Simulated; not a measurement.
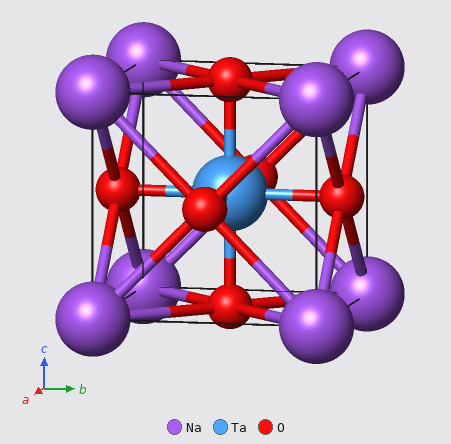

Ball-and-stick drawing of the structure, looking slightly off an axis. The conventional unit cell is drawn as a box.

NaTaO3, cubic perovskite, space group Pm-3m (No. 221), a = 3.977 Å, b = 3.977 Å, c = 3.977 Å, α = 90.00°, β = 90.00°, γ = 90.00°. Starting structure: a structure based on an entry of the Crystallography Open Database. Earlier steps of the study, as a rule a relaxation of our own, may have changed the cell and positions, so they can lie some per cent off the listed ones. It went into a calculation with the program.

This one geometry was computed with an electronic-structure code (DFT, plane waves, PAW) at three levels of theory: r2SCAN, HSE06 and PBE.

Which level gives the highest pressure at this volume, and what does that say about its equilibrium volume?

Highest: PBE (0.0 GPa), which points to the largest equilibrium volume. Lowest, with the smallest volume: HSE06 (-5.7 GPa). Levels within 0.5 GPa of each other can't be told apart.

How does the band gap change with the level of theory?

PBE: a gap of 2.32 eV, indirect; r2SCAN: a gap of 2.74 eV, indirect; HSE06: a gap of 3.67 eV, indirect.

Collect the results in a table.

| level | cutoff (eV) | k-mesh of the run's cell | gap (eV) | pressure (GPa) |
| --- | --- | --- | --- | --- |
| r2SCAN | 500 | 8×8×8 | 2.74 | -5.0 |
| HSE06 | 420 | 4×4×4 | 3.67 | -5.7 |
| PBE | 420 | 8×8×8 | 2.32 | 0.0 |

Gaps are taken on the k-mesh, the band path or extra points of each run.

Wall time of the runs with 5 atoms in the input: PBE single point, 94 s; r2SCAN single point, 2.1 min; HSE06 single point, 7.4 min. They ran on one thread of Arm Neoverse N1. Launch command: `dft run input.yaml --threads 1 --pin off --max-ram 2560MiB --backend cpu --events-out ev --progress --plain --runs-dir out`. This isn't a like-for-like benchmark. The hosts were shared, and the program was a development build.
